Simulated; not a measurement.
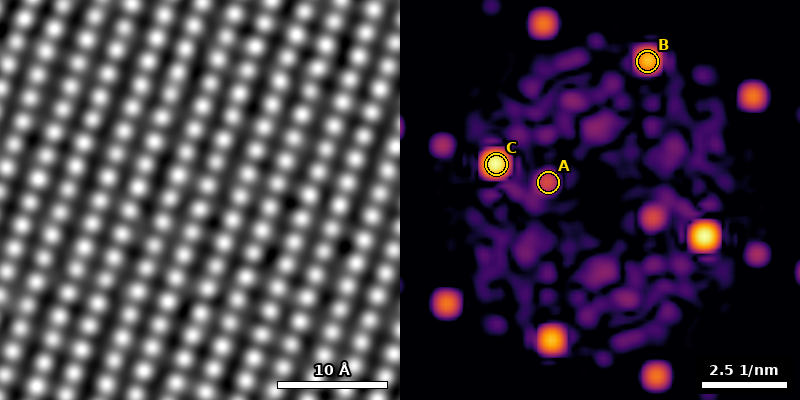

Integrated-DPC-like image of Te (Fmmm, No. 69) along [010]. Simulated as the projected potential of neutral atoms (B = 0.5 Å²) blurred by a 1.18 Å probe, the thin-sample limit of integrated differential phase contrast. The display is stretched by a gamma of 0.8; percentages refer to the linear signal. The speckle of an amorphous layer was added. Model: the end point of a relaxation with DFT PBE, scalar-relativistic, plane waves, PAW; the starting structure was generated, so it need not be a known form of this composition.

The right panel is the modulus of the image's Fourier transform on a logarithmic scale.

a = 4.574 Å, b = 4.619 Å, c = 12.220 Å, α = 90.00°, β = 90.00°, γ = 90.00°

> Index the marked spots and give their plane spacings (the zone axis points at the viewer; indices equivalent by symmetry, or all signs reversed, are as good).

A: (0 0 -2), d = 6.11 Å; B: (200), d = 2.29 Å; C: (0 0 -4), d = 3.06 Å. A and B enclose 90°, and every spot obeys the zone law hu + kv + lw = 0 for [010].

Time and hardware: the PBE cell relaxation behind this (2 atoms in its input) took 8 min on one thread (processor not recorded). The program was a development build.
